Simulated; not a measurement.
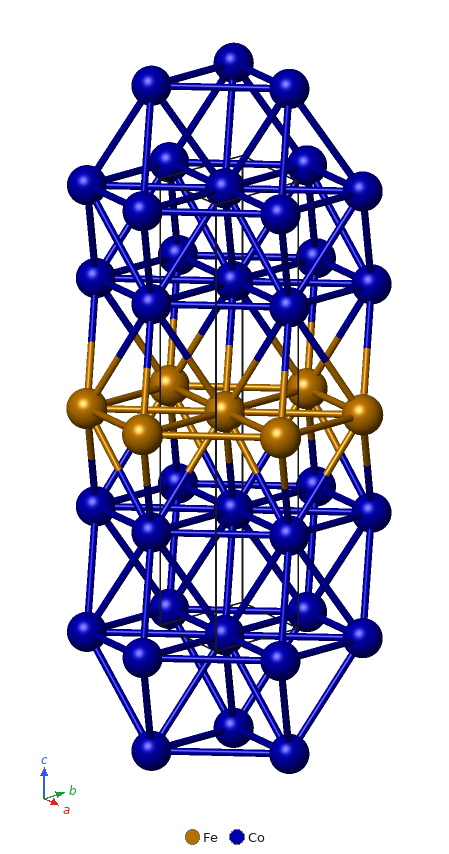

Structure drawing (ball-and-stick), viewed slightly off an axis. The lines enclose the conventional unit cell; boundary atoms appear with their images. Atoms just outside the outline that bond to atoms inside are added. Cell: a = 2.50 Å, b = 2.50 Å, c = 8.22 Å, α = 90.00°, β = 90.00°, γ = 120.00°.

Origin of the cell: a structure type filled with these elements by a generator (whether the compound takes this form wasn't checked). Earlier steps of the study, as a rule a relaxation of our own, may have changed the cell and positions, so they can lie some per cent off the listed ones. It was run through an electronic-structure code as a DFT input.

> Notes on the structure:

Chemical formula FeCo3. Space group: P-6m2 (No. 187). Lattice: primitive hexagonal. Content of the cell: 1 Fe, 3 Co (Z = 1). About every Fe there are six Fe and six Co in an anticuboctahedral arrangement (about 2.5 Å to Fe, 2.5 Å to Co). Co takes two kinds of site: 1e with twelve Co in an anticuboctahedral arrangement at about 2.5 Å; 2h with nine Co and three Fe in an anticuboctahedral arrangement (about 2.5 Å to Co, 2.5 Å to Fe). The bonds build a three-dimensional framework.

Theory: DFT PBE, scalar-relativistic, plane waves, PAW. Numerical settings: E_cut = 420 eV, k-point mesh 24×24×6, Gaussian smearing of 0.1 eV, collinear spins.

> Which atoms carry magnetic moments in this run, and how do they order?

The state reached is ferromagnetic. Sizes: Fe 2.4 μB and Co 1.7 μB; net moment 7.2 μB in the run's cell of 4 atoms.

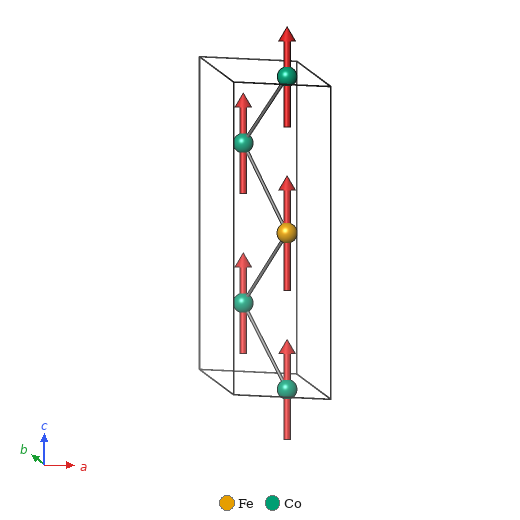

Site moments above 0.25 μB as arrows, small induced ones on non-metal atoms left out (red along the largest or up, blue against, purple across). The run's cell of 4 atoms is drawn.

> Metal or not?

No gap: in this calculation bands cross the Fermi level.

> What charge does Bader's analysis assign to each element?

Fe +0.09 e; Co -0.05 to 0.00 e.

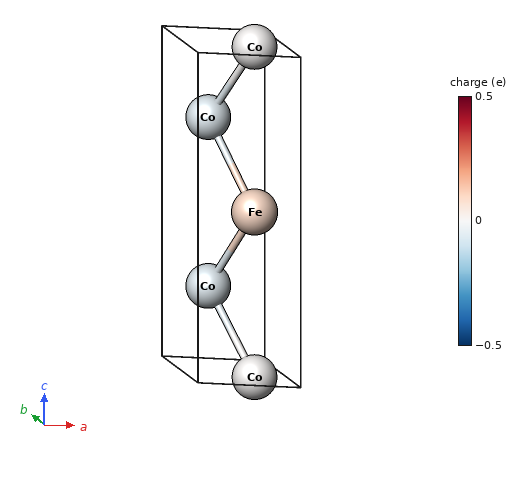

The atoms coloured by those charges. The run's cell of 4 atoms is drawn.

> Is the structure relaxed at this level of theory?

Yes. All forces vanish to within 0.01 eV/Å. The pressure is 0.0 GPa, close to zero.

The run behind this (4 atoms in its input, 2 SCF iterations) took 33 s of wall time on 4 threads of Intel Xeon 6975P-C (Granite Rapids), with a peak memory of 0.97 GiB. The command was `dft run input.yaml --threads 4 --pin off --max-ram 8192MiB --backend cpu --events-out ev --progress --plain --runs-dir out`. The host was shared, so the time is rough. The program was a development build.
